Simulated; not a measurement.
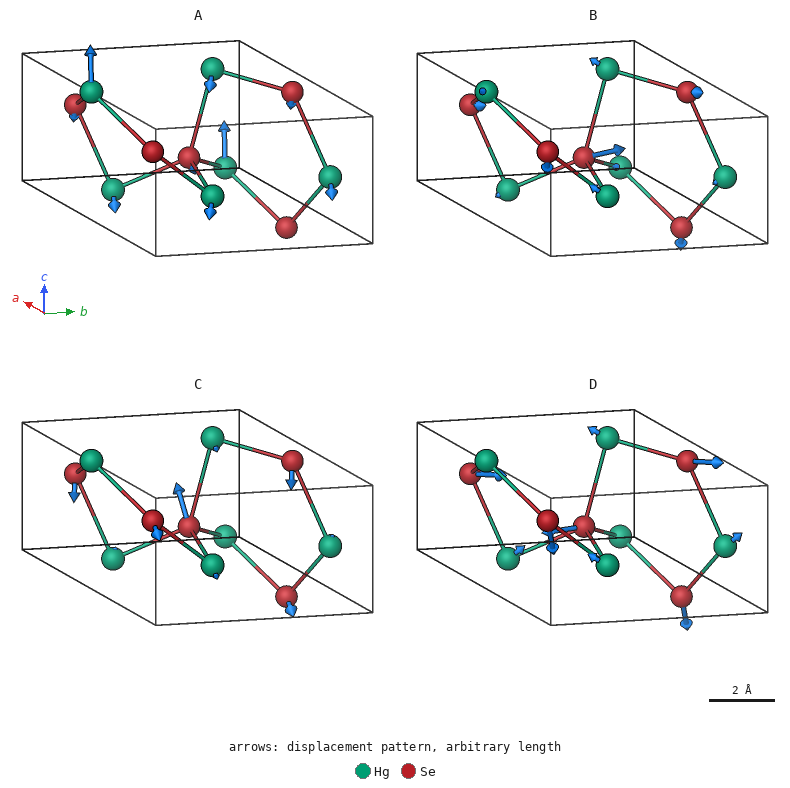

Four optical modes of crystalline HgSe (a generated structure) at the zone centre, in no order (one member of each degenerate set). Displacements are drawn as blue arrows; their common scale and sign are arbitrary. Style: ball-and-stick. Shown: the cell of the calculation, from a free direction.

Computed with DFT PBE, scalar-relativistic, plane waves, PAW. (plane-wave cutoff 420 eV; k-point mesh 6 × 6 × 10; occupations fermi dirac; smearing width 0.15 eV; no spin polarisation)

The frequencies depend somewhat on the k-mesh and the smearing.

Rank the modes by frequency, softest first.

Answer. A (12 cm⁻¹), C (97 cm⁻¹), B (153 cm⁻¹), D (205 cm⁻¹). A, E: It mainly bends the Hg–Se bonds; the kinetic energy is shared as Hg 90 %, Se 10 %. C, E: The kinetic energy is shared as Se 94 %, Hg 6 %. B, E: It stretches the shortest Hg–Se bonds (2.60 Å); the kinetic energy is shared as Se 80 %, Hg 20 %. D, A₂: Of the bonds it mainly stretches Hg–Se, some lengthening while others shorten; the kinetic energy is shared as Se 76 %, Hg 24 %. The crystal is metallic in this run.

The PBE phonon run behind this needed 9.1 min of wall time on 4 threads of Arm Neoverse V2, with a peak memory of 4.4 GiB. The command was `dft run input.yaml --threads 4 --pin off --max-ram 8192MiB --backend cpu --events-out ev --progress --plain --runs-dir out`. The host was shared, and the program was a development build.
